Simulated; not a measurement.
System: ScAlN2, space group P-4m2, 4 atoms in the cell.

Space group P-4m2 (No. 115). a = 3.278 Å, b = 3.278 Å, c = 4.680 Å, α = 90.00°, β = 90.00°, γ = 90.00°
| atom | site | symmetry | x | y | z |
| --- | --- | --- | --- | --- | --- |
| Sc | 1a | -4m2 | 0.0000 | 0.0000 | 0.0000 |
| Al | 1c | -4m2 | 0.5000 | 0.5000 | 0.5000 |
| N | 2g | 2mm. | 0.5000 | 0.0000 | 0.2755 |

Computed with an electronic-structure code: DFT PBE, scalar-relativistic, plane waves, PAW, no spin polarisation, 8×8×6 k mesh, 420 eV cutoff.

Predict the main features of the band structure and density of states. The path is Γ–X–M–Γ–Z–R–A–Z|X–R|M–A.

A semiconductor. The gap along this path is 2.18 eV and indirect, from the valence-band top at M to the conduction-band bottom at Γ; the smallest direct gap is 2.94 eV, between X and M. The top valence level at M is a single band, not degenerate (spin aside). The top valence band spans 1.1 eV and the lowest conduction band 2.5 eV. The direct gaps are 4.09 eV at A, 3.15 eV at M and 4.72 eV at X.

The structure is an invented one, so it need not be a known or stable phase.

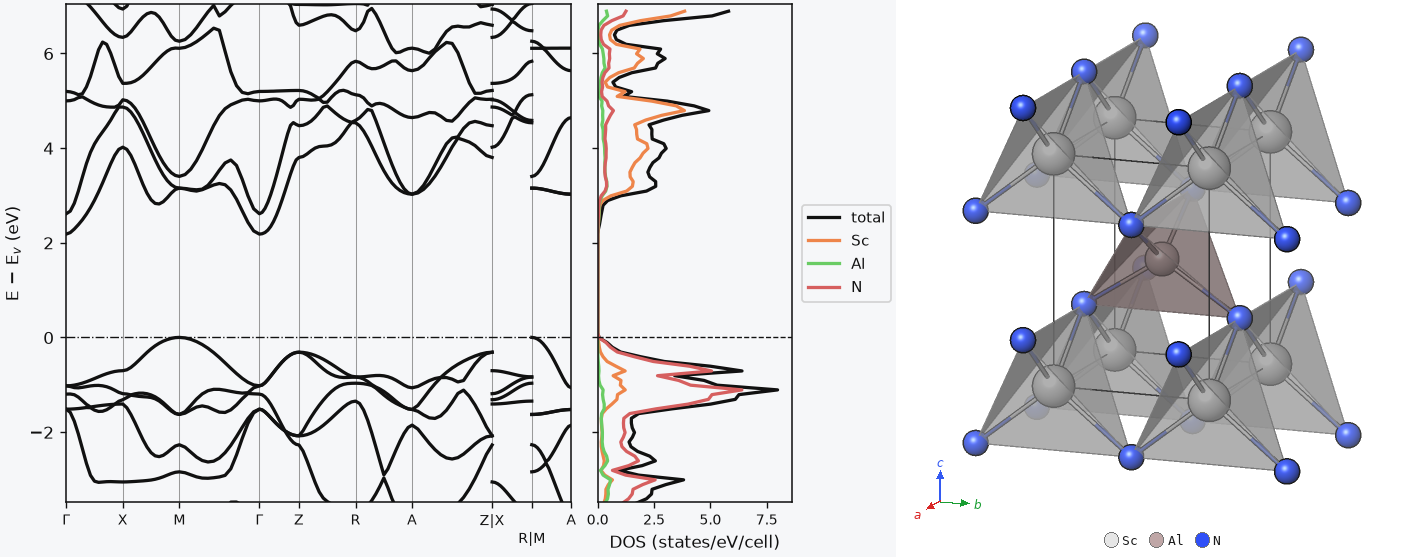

Band structure and density of states, beside the structure. Energies are counted from the top of the valence band. The partial curves are projected on Löwdin-orthogonalised atomic shells.

The PBE single point behind this (4 atoms in its input) needed 42 s of wall time on one thread of Intel Xeon 6975P-C (Granite Rapids), with a peak memory of 0.42 GiB. Launch command: `dft run input.yaml --threads 1 --pin off --max-ram 2560MiB --backend cpu --events-out ev --progress --plain --runs-dir out`. The host was shared with other jobs. The program was a development build.
